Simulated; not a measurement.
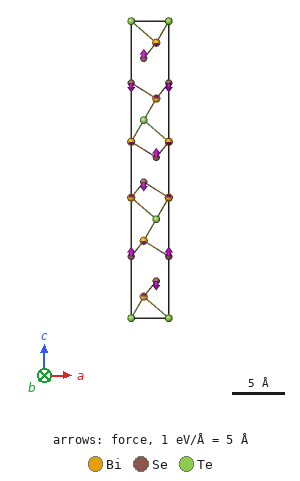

Starting geometry of a crystal of Bi2TeSe2 (built on the tetradymite type) with the computed forces as purple arrows. A ball-and-stick model of the conventional cell (3 times the calculation's cell), seen along the b axis. Lengths and directions refer to the drawn axes.

Method: DFT, r2SCAN+rVV10, plane waves, PAW.

Input
```yaml
crystal:
  lattice:
    - [2.1161002112, 1.2217310266, 9.655734735]
    - [-2.1161002112, 1.2217310266, 9.655734735]
    - [0.0, -2.4434620531, 9.655734735]
  atoms:
    - { symbol: Bi, position: [0.4060909675, 0.4060909675, 0.4060909675] }
    - { symbol: Bi, position: [0.5939090325, 0.5939090325, 0.5939090325] }
    - { symbol: Se, position: [0.2080858246, 0.2080858246, 0.2080858246] }
    - { symbol: Se, position: [0.7919141754, 0.7919141754, 0.7919141754] }
    - { symbol: Te, position: [0.0, 0.0, 0.0] }
kpoints:
  mp_grid: { grid: [6, 6, 6] }
hamiltonian:
  xc: r2scan
  dispersion: rvv10
scf:
  occupations: { method: fermi_dirac, width: 0.02 }
relax:
  f_tol: 0.005
  cell: {}
```

Launched with:
```bash
dft run input.yaml --threads 2 --pin off --max-ram 18432MiB --backend cpu --events-out ev --progress --plain --runs-dir out
```

Question: Is this structure relaxed? If not, where do the atoms go?

Answer: It isn't relaxed: the largest force vector, on Se atoms, is 0.19 eV/Å. The final displacements follow the starting forces only in part (cosine between the two patterns 0.70). The largest moves relative to the cell, 0.11 Å, are those of Se3 and Se4. Se4 goes along −c. Largest moves by element: Se 0.11 Å, Bi 0.05 Å. Te stays in place. The volume changes by +2.9 %, with a = b 4.232 → 4.234 Å (0.0 %), c 28.967 → 29.792 Å (+2.8 %). Among the contacts that change: Bi1–Te5 3.227 → 3.234 Å, Bi1–Se4 2.878 → 2.871 Å. The space group stays R-3m (No. 166). Over 4 accepted moves (5 points after the start) the energy falls by 4.5 meV per atom. The largest force component goes from 0.19 to 0.00075 eV/Å. The pressure goes from 0.46 to 0.01 GPa. The SCF was repeated once at an unchanged geometry on a basis and grid sized afresh for the cell, which shifted the energy by 0.1 meV per atom at most.

Run time: the r2SCAN+rVV10 relaxation behind this (5 atoms in its input) took 85 s of wall time on 2 threads of AMD EPYC 7R13 (Zen 3), with a peak memory of 1.3 GiB. The host was shared, and the program was a development build.
